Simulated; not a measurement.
**Te: density, localisation and related maps**

```
CELL_PARAMETERS angstrom
4.96714 0.00000 0.00000
-2.48357 4.30167 0.00000
0.00000 0.00000 26.68981
ATOMIC_POSITIONS crystal
Te 0.33333 0.66667 0.31371
Te 0.66667 0.33333 0.28577
```

A structure generated by program, which may or may not match a known phase.

Theory: DFT PBE, scalar-relativistic, plane waves, PAW.

In a PAW calculation such maps are meaningful between the atoms, not at the nuclei.

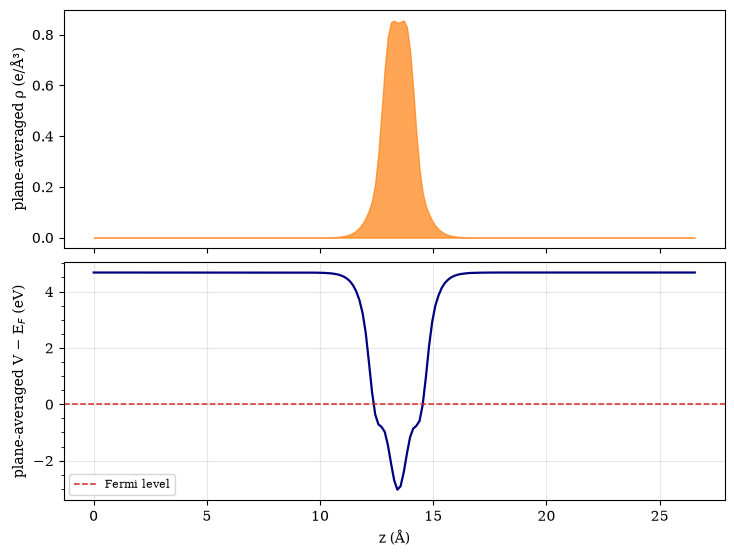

Figure 1. Plane average of the electrostatic potential energy of an electron and of the valence electron density across the slab.

### Read off the work function of this surface.

The potential is flat in the vacuum, 4.68 eV above the Fermi level; this is the work function, the same on both faces.

### How thick is the slab, and how wide the vacuum?

The outermost nuclei are 0.7 Å apart, in 2 atomic planes; the empty part of the cell is 25.9 Å wide.

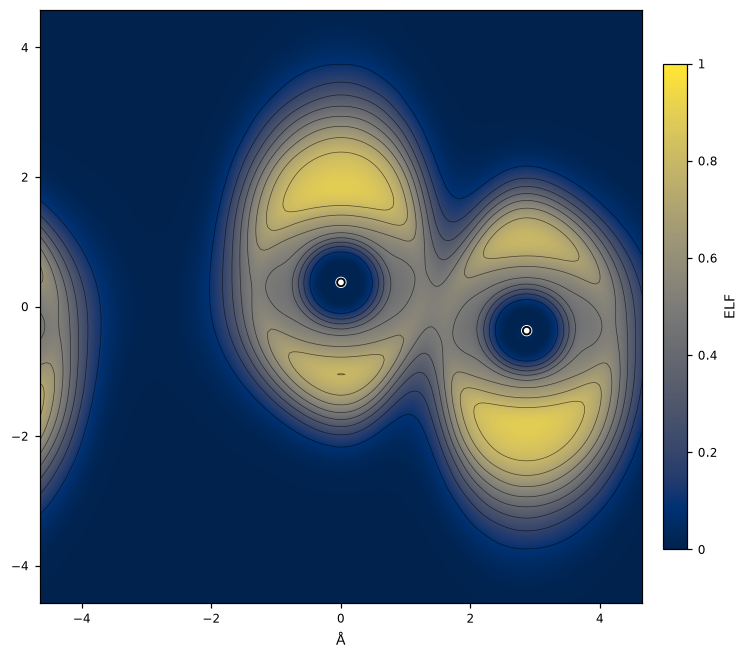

Figure 2. Electron localisation function on the (110) plane of the calculation cell, a cut from vacuum to vacuum. Circles mark the nuclei in the plane (Te).

### Describe what can be read from this map.

The plane passes through Te nuclei.
Te–Te (2.96 Å): the ELF peaks at about 0.55 in the valence shell of Te, 1.3 Å from its nucleus, and is about 0.50 at the midpoint.
The ELF also peaks beside Te, away from the bonds: lone-pair regions.

### Does the calculation give a band gap?

It has no gap at the Fermi level in this calculation.

The PBE cell relaxation behind this (2 atoms in its input) needed 1.8 min (wall time) on one thread of Intel Xeon Platinum 8175M (Skylake/Cascade Lake), with a peak memory of 0.76 GiB. Command: `dft run input.yaml --threads 1 --pin off --max-ram 2048MiB --backend cpu --events-out ev --progress --plain --runs-dir out`. The host was shared with other jobs. The program was a development build.
